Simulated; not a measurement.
## Electronic structure of Cd5Te3Se2 in real space

Input file:

```
crystal:
  lattice:
    - [-2.2836189458, 2.2836189458, 16.0641653229]
    - [2.2836189458, -2.2836189458, 16.0641653229]
    - [2.2836189458, 2.2836189458, -16.0641653229]
  atoms:
    - { symbol: Cd, position: [0.9088699358, 0.9088699358, 0.0] }
    - { symbol: Cd, position: [0.5, 0.5, 0.0] }
    - { symbol: Cd, position: [0.0911300642, 0.0911300642, 0.0] }
    - { symbol: Cd, position: [0.6969291608, 0.6969291608, 0.0] }
    - { symbol: Cd, position: [0.3030708392, 0.3030708392, 0.0] }
    - { symbol: Te, position: [0.6440192147, 0.1440192147, 0.5] }
    - { symbol: Te, position: [0.25, 0.75, 0.5] }
    - { symbol: Te, position: [0.8559807853, 0.3559807853, 0.5] }
    - { symbol: Se, position: [0.4545910854, 0.9545910854, 0.5] }
    - { symbol: Se, position: [0.0454089146, 0.5454089146, 0.5] }
basis:
  ecutwfc: 500
kpoints:
  mp_grid: { grid: [12, 12, 12] }
  band_path:
    path:
      - [[0.0, 0.0, 0.0], [0.0, 0.0, 0.5], [0.25, 0.25, 0.25], [0.0, 0.5, 0.0], [0.0, 0.0, 0.0], [0.5, 0.5, -0.5], [0.25505209, 0.74494791, -0.25505209]]
      - [[-0.25505209, 0.25505209, 0.25505209], [0.0, 0.0, 0.0]]
      - [[0.0, 0.0, 0.5], [-0.01010418, 0.01010418, 0.5]]
      - [[0.5, 0.5, -0.01010418], [0.5, 0.5, -0.5]]
    npoints: 14
hamiltonian:
  xc: r2scan
scf:
  occupations: { method: gaussian, width: 0.02 }
  n_extra_bands: 25
output:
  forces: true
  stress: true
  eigenvalues: true
  populations: true
  dos: { projected: true, de: 0.02, nscf_kmesh: { grid: [18, 18, 18] } }
  bader: true
  write_density: true
  write_potential: true
  elf: true
  volumetric_format: npy
```

Command:

```sh
dft run input.yaml --threads 4 --pin off --max-ram 8192MiB --backend cpu --events-out ev --progress --plain --runs-dir out
```

Below, planes, directions and counts refer to the conventional cell (a = 4.57 Å, b = 4.57 Å, c = 32.13 Å, α = 90.00°, β = 90.00°, γ = 90.00°).

Space group I-4m2; a structure generated by program, which may or may not match a known phase.

Theory: DFT r2SCAN, scalar-relativistic, plane waves, PAW.

In a PAW calculation such maps are meaningful between the atoms, not at the nuclei.

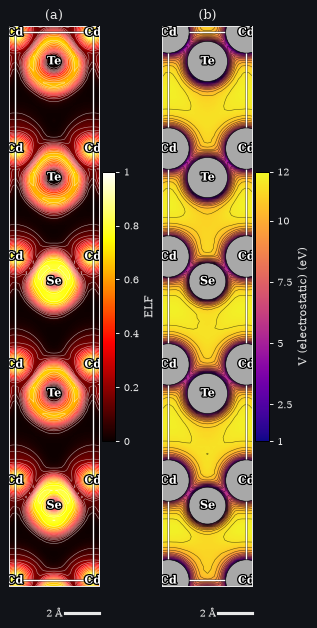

Figure 1. (a) ELF; (b) electrostatic potential (local pseudopotential plus Hartree) felt by an electron on the (010) plane of the conventional cell. Grey discs cover the atomic cores in the potential map.

### Interpret the plot.

The plane passes through Cd, Te and Se nuclei.
Cd–Se (2.71 Å): the ELF is about 0.40 at the midpoint and 0.15 at its lowest between the atoms.
Cd–Te (2.85 Å): the ELF is about 0.50 at the midpoint and 0.15 at its lowest between the atoms.
The features right at Cd lie inside the PAW spheres, where the map follows smoothed inner orbitals and isn't to be read closely.
Outside the cores the potential energy rises away from the atoms and is highest about 2.6 Å from the nearest atoms; its zero is arbitrary.

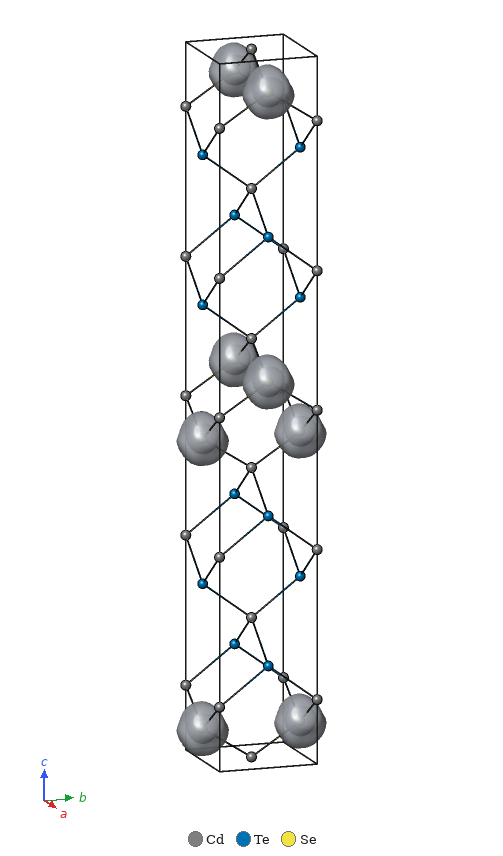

Figure 2. Isosurface of the ELF at 0.75 (grey), seen slightly off an axis. Only the valence region is drawn (cores and ρ < 0.01 e/Å³ removed). Sticks mark near contacts.

### Identify the bonds, lone pairs and shells in this picture.

At this value the surface marks out four regions wrapped around Se (the valence shell of each), counted in one cell of 20 atoms. Any copies at cell faces, edges or corners count once.

### How much charge does the calculation move between the atoms?

Electrons move from Cd towards Te and Se. Bader charges: Cd +0.62 to +0.83, Te −0.62 and Se −0.83 e.

### Does the calculation make it a metal, or give it a gap?

It is gapped, with a Kohn–Sham gap of 0.90 eV on the k-point mesh (the band edges may lie off the mesh, which would make the gap smaller).

The r2SCAN single point behind this (10 atoms in its input) took 14 min (wall time) on 4 threads of Intel Xeon Platinum 8488C (Sapphire Rapids), with a peak memory of 7 GiB. The host was shared, so the time is rough. The program was a development build.
